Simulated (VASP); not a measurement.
**What a change does: geometry relaxation on Pd**

System: Pd (Im-3m, 1 atom in the cell).
Method of run A: Kohn-Sham DFT of a periodic cell, PBE, VASP PAW PBE potentials, recommended, no spin polarisation (VASP 6.6.1).

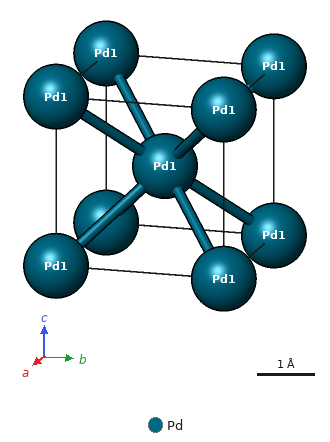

Figure 1. The starting structure (ball-and-stick view of the cell 2 times as large as that of the calculation, set on its symmetry axes, seen slightly off an axis; atoms are numbered from 1 in the order of the input). Near neighbours in the crystal (not all of them lie inside the picture): Pd has 8 Pd at 2.67 Å.

## INCAR, run A
```
PREC = Accurate ; ENCUT = 600
EDIFF = 1E-7 ; ISMEAR = 0
SIGMA = 0.1 ; LREAL = False
LASPH = True ; NELM = 60
ALGO = Fast ; ISIF = 3
LWAVE = False ; LCHARG = False
GGA = PE ; IBRION = 2
NSW = 90 ; EDIFFG = -0.005
```

## KPOINTS, run A
```
Automatic mesh
0
Gamma
  18 18 18
```

## POSCAR, run A
```
Pd
1.0
   -1.5431889800      1.5431889800      1.5431889800
    1.5431889800     -1.5431889800      1.5431889800
    1.5431889800      1.5431889800     -1.5431889800
Pd
1
Direct
    0.0000000000      0.0000000000      0.0000000000
```

Command:
```bash
cat potpaw_PBE.64/Pd/POTCAR > POTCAR
mpirun -np 1 vasp_std > vasp.out
```

Hardware: 1 thread of Intel Xeon (Sapphire Rapids), 256 GiB of memory available, shared host.

## OSZICAR and lines of OUTCAR (run A)
```
N       E                     dE             d eps       ncg     rms          rms(c)
DAV:   1     0.440708681456E+02    0.44071E+02   -0.58145E+03  3510   0.118E+03
DAV:   2    -0.499334769032E+01   -0.49064E+02   -0.47766E+02  3794   0.208E+02
DAV:   3    -0.541974069000E+01   -0.42639E+00   -0.42528E+00  3961   0.225E+01
DAV:   4    -0.542227055885E+01   -0.25299E-02   -0.25297E-02  3929   0.162E+00
DAV:   5    -0.542230381876E+01   -0.33260E-04   -0.33258E-04  3938   0.162E-01    0.773E+00
RMM:   6    -0.517485292906E+01    0.24745E+00   -0.44410E-01  3510   0.735E+00    0.383E+00
RMM:   7    -0.516365998879E+01    0.11193E-01   -0.10019E-02  3510   0.127E+00    0.196E+00
[...]
RMM:   8    -0.517835642665E+01   -0.81095E-06   -0.67825E-06  3697   0.194E-02    0.302E-03
RMM:   9    -0.517835638705E+01    0.39608E-07   -0.76019E-07  3060   0.692E-03
   3 F= -.51783564E+01 E0= -.51751228E+01  d E =-.183183E-01
       N       E                     dE             d eps       ncg     rms          rms(c)
DAV:   1    -0.517847292992E+01   -0.11650E-03   -0.22957E-03  3778   0.538E-01    0.706E-02
RMM:   2    -0.517835892503E+01    0.11400E-03   -0.22468E-04  3510   0.162E-01    0.172E-02
RMM:   3    -0.517835952183E+01   -0.59681E-06   -0.36532E-06  3510   0.221E-02    0.106E-02
RMM:   4    -0.517836076866E+01   -0.12468E-05   -0.86066E-07  3502   0.105E-02    0.477E-04
RMM:   5    -0.517836078460E+01   -0.15944E-07   -0.77248E-08  2482   0.264E-03
   4 F= -.51783608E+01 E0= -.51751331E+01  d E =-.183227E-01
[... from OUTCAR:]
  free energy    TOTEN  =        -5.17836078 eV
  energy without entropy =       -5.17190534  energy(sigma->0) =       -5.17513306
 E-fermi :   9.0688     XC(G=0): -12.9122     alpha+bet :-15.9899
  free  energy   TOTEN  =        -5.1783607846 eV
  energy  without entropy=       -5.1719053430  energy(sigma->0) =       -5.17513306
```

Run B used a changed input.

## The two runs side by side

```tsv
quantity	run A	run B
outcome	converged	converged
free energy per atom (eV)	−5.1784	−5.9130
energy per atom, smearing taken to zero (eV)	−5.1751	−5.9101
gap on the mesh (eV)	0.00	0.00
pressure (GPa)	0.03	0.01
volume per atom (Å³)	15.40	14.63
largest force (eV/Å)	0.000	0.000
SCF iterations	38	30
irreducible k-points	195	195
```

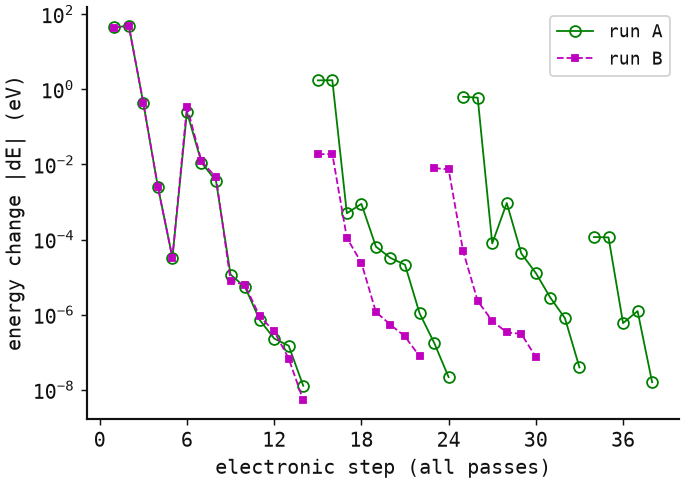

Figure 2. Convergence of the two runs: energy change |dE| against the electronic step. A break in a curve parts two SCF passes. Run A takes 38 steps in all, and run B takes 30.

What was changed in the input?

The change (lines with − go, lines with + come):
```diff
-GGA = PE ; IBRION = 2
+GGA = PS ; IBRION = 2
```

The total energies belong to different methods, so their difference says nothing on which is more stable or more accurate. The volume per atom goes from 15.40 to 14.63 Å³. The functional changes from PBE to PBEsol. The SCF takes 30 iterations over all geometry steps against 38.

## OSZICAR and lines of OUTCAR (run B)
```
N       E                     dE             d eps       ncg     rms          rms(c)
DAV:   1     0.432571692618E+02    0.43257E+02   -0.58015E+03  3510   0.118E+03
DAV:   2    -0.584112690415E+01   -0.49098E+02   -0.47806E+02  3795   0.207E+02
DAV:   3    -0.627452665883E+01   -0.43340E+00   -0.43215E+00  3939   0.225E+01
DAV:   4    -0.627706387870E+01   -0.25372E-02   -0.25371E-02  3899   0.162E+00
DAV:   5    -0.627709658482E+01   -0.32706E-04   -0.32707E-04  3921   0.162E-01    0.831E+00
RMM:   6    -0.592948434488E+01    0.34761E+00   -0.65468E-01  3510   0.883E+00    0.373E+00
RMM:   7    -0.591736384414E+01    0.12121E-01   -0.12008E-02  3510   0.138E+00    0.196E+00
[...]
       N       E                     dE             d eps       ncg     rms          rms(c)
DAV:   1    -0.592045544305E+01   -0.79806E-02   -0.15253E-01  3582   0.444E+00    0.581E-01
RMM:   2    -0.591309192048E+01    0.73635E-02   -0.13764E-02  3510   0.128E+00    0.148E-01
RMM:   3    -0.591304307073E+01    0.48850E-04   -0.26114E-04  3510   0.187E-01    0.881E-02
RMM:   4    -0.591304076179E+01    0.23089E-05   -0.62214E-05  3510   0.894E-02    0.438E-03
RMM:   5    -0.591304144603E+01   -0.68424E-06   -0.43729E-06  3507   0.208E-02    0.234E-03
RMM:   6    -0.591304178326E+01   -0.33723E-06   -0.82250E-07  3268   0.844E-03    0.217E-03
RMM:   7    -0.591304209273E+01   -0.30947E-06   -0.45457E-07  3231   0.656E-03    0.119E-03
RMM:   8    -0.591304201815E+01    0.74588E-07   -0.14509E-07  2566   0.379E-03
   3 F= -.59130420E+01 E0= -.59100958E+01  d E =-.202490E-03
[... from OUTCAR:]
  free energy    TOTEN  =        -5.91304202 eV
  energy without entropy =       -5.90714956  energy(sigma->0) =       -5.91009579
 E-fermi :   9.7582     XC(G=0): -13.4253     alpha+bet :-16.8305
  free  energy   TOTEN  =        -5.9130420181 eV
  energy  without entropy=       -5.9071495572  energy(sigma->0) =       -5.91009579
```

Wall times: PBE cell relaxation, 52 s; PBEsol cell relaxation, 56 s. They ran on one MPI rank of Intel Xeon Platinum 8488C (Sapphire Rapids). This isn't a like-for-like benchmark. The machines were shared with other jobs, which can slow a run.
